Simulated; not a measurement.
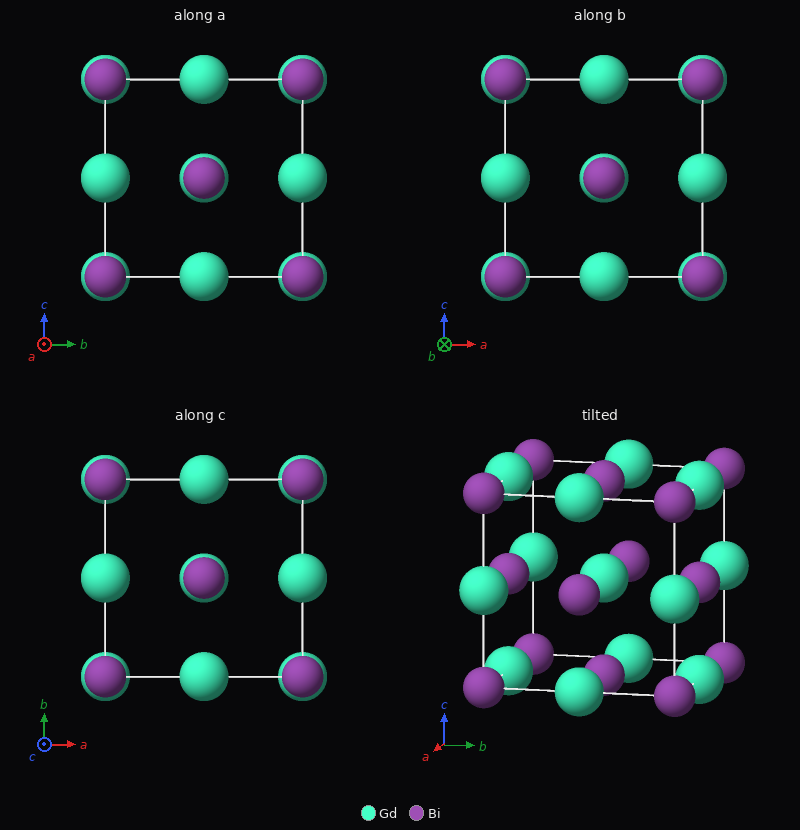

Shown here is a spheres-only view of the crystal, taken along the a axis, along the b axis, along the c axis and slightly off an axis. The frame is the conventional unit cell; atoms at its boundary are shown with their periodic copies.

Lattice parameters: a = 6.3983 Å, b = 6.3983 Å, c = 6.3983 Å, α = 90.000°, β = 90.000°, γ = 90.000°.

### Write down what is shown as a CIF in P1 with every atom of the cell.

```cif
data_structure
_symmetry_space_group_name_H-M 'P 1'
_symmetry_Int_Tables_number 1
_cell_length_a 6.3983
_cell_length_b 6.3983
_cell_length_c 6.3983
_cell_angle_alpha 90.000
_cell_angle_beta 90.000
_cell_angle_gamma 90.000
_cell_volume 261.94
loop_
_atom_site_label
_atom_site_type_symbol
_atom_site_fract_x
_atom_site_fract_y
_atom_site_fract_z
_atom_site_occupancy
Gd1 Gd 0.0000 0.0000 0.5000 1
Bi1 Bi 0.0000 0.0000 0.0000 1
Gd2 Gd 0.0000 0.5000 0.0000 1
Bi2 Bi 0.0000 0.5000 0.5000 1
Gd3 Gd 0.5000 0.0000 0.0000 1
Bi3 Bi 0.5000 0.0000 0.5000 1
Gd4 Gd 0.5000 0.5000 0.5000 1
Bi4 Bi 0.5000 0.5000 0.0000 1
```

Starting structure: a structure type filled with these elements by a generator (whether the compound takes this form wasn't checked). Earlier steps of the study, as a rule a relaxation of our own, may have changed the cell and positions, so they can lie some per cent off the listed ones. A calculation with the program used it as input.

A run of the PBE+U single point behind this (4 atoms in its input) took 14 s (wall time) on 4 threads of Intel Xeon Platinum 8259CL (Skylake/Cascade Lake), with a peak memory of 0.91 GiB. Launch command: `dft run input.yaml --threads 4 --pin off --max-ram 9216MiB --backend cpu --events-out ev --progress --plain --runs-dir out`. The host was shared, so the time is rough. The program was a development build.
